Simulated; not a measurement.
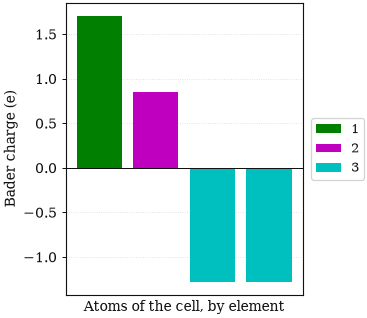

Bader charges of the atoms (positive: electrons lost).

Calculation on NaGdSe2, space group R-3m, 4 atoms in the cell, a structure borrowed from another compound.

Computed with an electronic-structure code: DFT with PBEsol, PAW plane waves, spin-orbit coupling, 5×5×3 k mesh, 420 eV cutoff, Fermi-Dirac smearing of 0.1 eV.

Q: Which number is which element?

A: 1 is Gd; 2 is Na; 3 is Se. The Bader charges are Gd +1.70 e, Na +0.85 e and Se −1.28 e.

The run is magnetic, with a net spin moment of 6.9 μB a cell, so time reversal doesn't pair the spinor levels. The structure was built from a prototype or by substitution, so it need not be a known phase. The atoms aren't at rest in this cell (largest force 0.4 eV/Å), so the relaxed material can differ.

Run time: the run behind this (4 atoms in its input) took 87 s of wall time on 2 threads (processor not recorded). The program was a development build.
